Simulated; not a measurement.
# Calculations on H6C3O

## 1. Relaxation

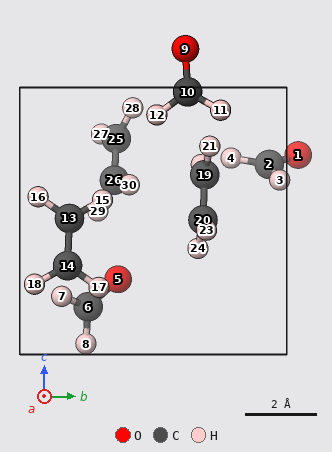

An amorphous cell of composition H$_{6}$C$_{3}$O, before the relaxation. The picture is a ball-and-stick view of the cell of the calculation, seen along the a axis.

The cell holds 3 H2CO + 3 C2H4. The run prepares the start of a later molecular dynamics calculation, from a guessed geometry.

All numbers below come from DFT PBE-D3(BJ), scalar-relativistic, plane waves, PAW.

Input file:
```yaml
accuracy: low
crystal:
  lattice:
    - [7.541987, 0.0, 0.0]
    - [0.0, 7.541987, 0.0]
    - [0.0, 0.0, 7.541987]
  atoms:
    - { symbol: O, position: [-0.0284004, 1.0424905, 0.7471032] }
    - { symbol: C, position: [0.0863701, 0.9341291, 0.7116473] }
    - { symbol: H, position: [0.2149035, 0.9730002, 0.6534546] }
    - { symbol: H, position: [0.0683729, 0.7908946, 0.7356921] }
    - { symbol: O, position: [0.2032787, 0.3678266, 0.2815854] }
    - { symbol: C, position: [0.2581354, 0.2557295, 0.1786458] }
    - { symbol: H, position: [0.3582853, 0.156426, 0.2177224] }
    - { symbol: H, position: [0.2108183, 0.2470717, 0.0404274] }
    - { symbol: O, position: [0.8413575, 0.6199452, 1.1447166] }
    - { symbol: C, position: [0.8540792, 0.6283306, 0.9836593] }
    - { symbol: H, position: [0.8920847, 0.7517695, 0.9148364] }
    - { symbol: H, position: [0.828326, 0.5129676, 0.8973671] }
    - { symbol: C, position: [0.6103966, 0.1856761, 0.5093239] }
    - { symbol: C, position: [0.6188141, 0.1783701, 0.3326715] }
    - { symbol: H, position: [0.5867945, 0.3093632, 0.5788395] }
    - { symbol: H, position: [0.6268078, 0.0682305, 0.5907191] }
    - { symbol: H, position: [0.602403, 0.2958157, 0.2512763] }
    - { symbol: H, position: [0.6424163, 0.054683, 0.2631559] }
    - { symbol: C, position: [0.4599287, 0.6924491, 0.6732123] }
    - { symbol: C, position: [0.5107795, 0.6857523, 0.5038025] }
    - { symbol: H, position: [0.5545682, 0.7113115, 0.7798686] }
    - { symbol: H, position: [0.3218485, 0.6793076, 0.7112795] }
    - { symbol: H, position: [0.6488598, 0.6988938, 0.4657353] }
    - { symbol: H, position: [0.4161401, 0.6668899, 0.3971462] }
    - { symbol: C, position: [0.0819446, 0.3610701, 0.8083176] }
    - { symbol: C, position: [0.1664119, 0.3540211, 0.6529281] }
    - { symbol: H, position: [-0.0495114, 0.3052883, 0.8255125] }
    - { symbol: H, position: [0.1412419, 0.4228739, 0.9238689] }
    - { symbol: H, position: [0.1071147, 0.2922174, 0.5373767] }
    - { symbol: H, position: [0.297868, 0.409803, 0.6357332] }
basis:
  ecutwfc: 420.0
kpoints:
  mp_grid: { grid: [1, 1, 1] }
hamiltonian:
  xc: pbe
  dispersion: d3bj
scf:
  occupations: { method: fermi_dirac, width: 0.02 }
  lower_state_search: "off"
relax:
  f_tol: 0.3
  max_steps: 15
  adjacent_minimum: "off"
```

Command:
```bash
dft run input.yaml --threads 1 --pin off --max-ram 3072MiB --backend cpu --events-out ev --progress --plain --runs-dir out
```

> What does the optimiser find from here?

The energy falls by 39.3 meV per atom in 11 accepted moves (12 points after the start). Largest force component: 1.6 eV/Å at the start, 0.17 eV/Å at the end. The line search rejected the trial step at point 8 of the run, counted from 0. The forces were under the threshold at step 10 (counted from 0), but the run went on from there. The largest move is that of H3, 1.30 Å roughly along [−1 −1 −2]. Largest moves by element: H 1.30 Å, C 1.04 Å, O 0.84 Å. The cell doesn't change. Among the contacts that change: C10–H11 1.104 → 1.117 Å, C2–H3 1.104 → 1.114 Å, O1–C2 1.220 → 1.212 Å, C13–H15 1.085 → 1.091 Å.

Step by step:

```
step  E − E(0), meV/atom  largest force component, eV/Å      note
   0                0.00                         1.5605          
   1               -9.54                         2.3791          
   2              -11.61                         2.3369          
   3              -21.37                         1.6175          
   4              -27.73                         0.9424          
   5              -32.10                         0.6356          
   6              -33.95                         0.3964          
   7              -35.07                         0.7506          
   8              -34.95                         0.9051  rejected
   9              -36.30                         0.4246          
  10              -37.24                         0.1626          
  11              -37.86                         0.6865          
  12              -39.28                         0.1703
```

Final geometry:

```
CELL_PARAMETERS angstrom
7.54199 0.00000 0.00000
0.00000 7.54199 0.00000
0.00000 0.00000 7.54199
ATOMIC_POSITIONS crystal
O 0.96346 0.93255 0.72839
C 0.03976 0.84830 0.61470
H 0.12976 0.91249 0.51675
H 0.02567 0.70144 0.60102
O 0.22786 0.42761 0.23347
C 0.25335 0.27066 0.20907
H 0.29086 0.17832 0.31840
H 0.24390 0.21218 0.07332
O 0.77639 0.65641 0.19321
C 0.79081 0.64126 0.03374
H 0.85541 0.74437 0.94935
H 0.73719 0.52307 0.96194
C 0.68349 0.20478 0.48858
C 0.69933 0.19061 0.31298
H 0.68404 0.33409 0.55354
H 0.67064 0.08849 0.57346
H 0.71321 0.30848 0.23020
H 0.70048 0.06162 0.24736
C 0.47231 0.73205 0.70710
C 0.49744 0.70211 0.53466
H 0.56255 0.81581 0.78308
H 0.36087 0.67443 0.77926
H 0.61104 0.75683 0.46376
H 0.40676 0.62024 0.45686
C 0.08842 0.36267 0.81143
C 0.15832 0.34178 0.65031
H 0.96256 0.30049 0.84661
H 0.15228 0.44349 0.91338
H 0.08979 0.26492 0.54871
H 0.28449 0.40106 0.61299
```

The end point in the same view:

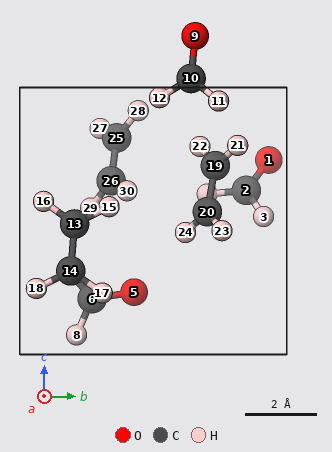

Limits of the set-up: the program's low-accuracy preset was used; the periodic images lie only 7.5 Å apart, so the values are limited by the cell's size.

## 2. Dynamics

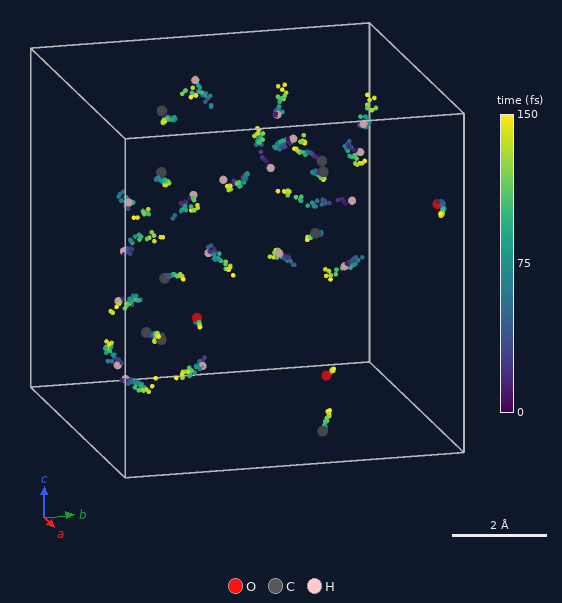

A Born-Oppenheimer molecular dynamics run of a periodic cell with 3 H2CO + 3 C2H4 at 0.674 g/cm³, 150 fs long. Dots mark each atom's position at evenly spaced times, coloured by time; spheres stand at the starting positions. Seen slightly off an axis in the simulation cell.

All numbers below come from DFT PBE-D3(BJ), scalar-relativistic, plane waves, PAW. Set-up: plane-wave cutoff 420 eV; k-point mesh 1 × 1 × 1; Fermi-Dirac smearing 0.02 eV; low-accuracy preset; Langevin thermostat (NVT); set temperature 300 K; time step 0.5 fs; friction 0.02 per fs.

> What do the traces tell about the motion?

Root-mean-square distances from the starting positions over the second half, with the common drift of all atoms taken out: H 0.69 Å, C 0.39 Å, O 0.26 Å. The heavy atoms stay within a fraction of a molecule's size of their starting places, while the hydrogen atoms travel further, as molecules turn; so short a run doesn't tell a liquid from a solid. The mean temperature in the second half is 318 K (standard deviation 33 K). The potential energy still changes at the end, so equilibrium isn't shown. The potential energy in the second half lies on average 35.1 meV per atom above the first frame.

Limits of the set-up: the program's low-accuracy preset was used; the periodic images lie only 7.5 Å apart, so the values are limited by the cell's size.

Cost: 5.2 min on 1 thread of Intel(R) Xeon(R) 6975P-C (Granite Rapids), with other jobs on the host, peak memory 0.51 GiB.

## 3. Energy conservation

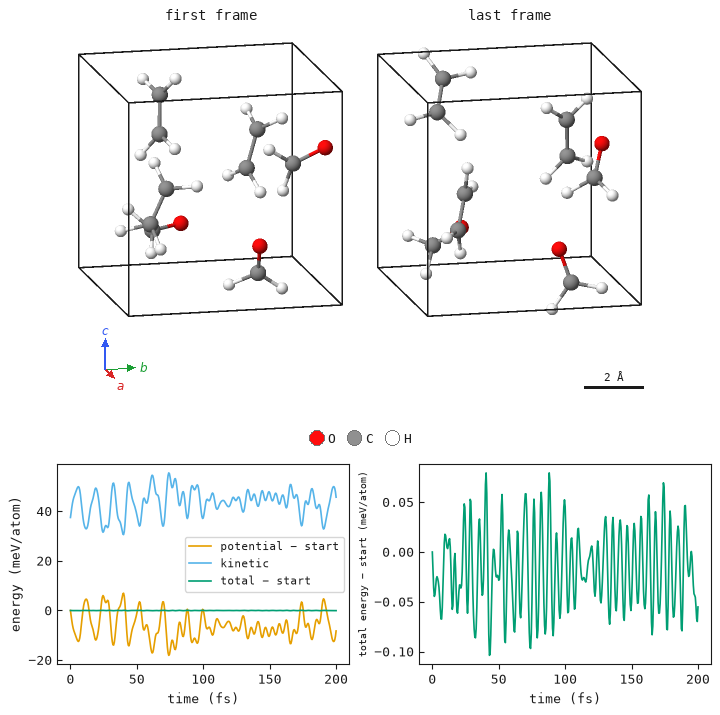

First-principles dynamics of a periodic cell with 3 H2CO + 3 C2H4 at 0.674 g/cm³, 200 fs long. It starts from the last geometry of an earlier run, with fresh velocities. A ball-and-stick model of the simulation cell, seen slightly off an axis.

These are results of an electronic-structure code, DFT PBE-D3(BJ), scalar-relativistic, plane waves, PAW, not measurements. Run with plane-wave cutoff 420 eV; k-point mesh 1 × 1 × 1; Fermi-Dirac smearing 0.02 eV; low-accuracy preset; constant energy (NVE); velocities drawn for 300 K; time step 0.5 fs.

Q: Check the integration.

A: The total energy stays between −0.1 and 0.079 meV per atom of its start. A straight-line fit has a slope that amounts to +0.0055 meV per atom over 200 fs (under 0.1 % of the mean kinetic energy), and the ripple about it is 0.8 % of the kinetic energy's fluctuation. With a drift under 2 % and a ripple under 7 %, the integration is accurate. The mean temperature in the second half is 352 K (standard deviation 28 K). The potential energy in the second half lies on average 6.5 meV per atom below the first frame.

Limits of the set-up: the program's low-accuracy preset was used; the periodic images lie only 7.5 Å apart, so the values are limited by the cell's size.

The run took 6.1 min on 1 thread of Intel(R) Xeon(R) 6975P-C (Granite Rapids), on a shared host, peak memory 0.5 GiB.
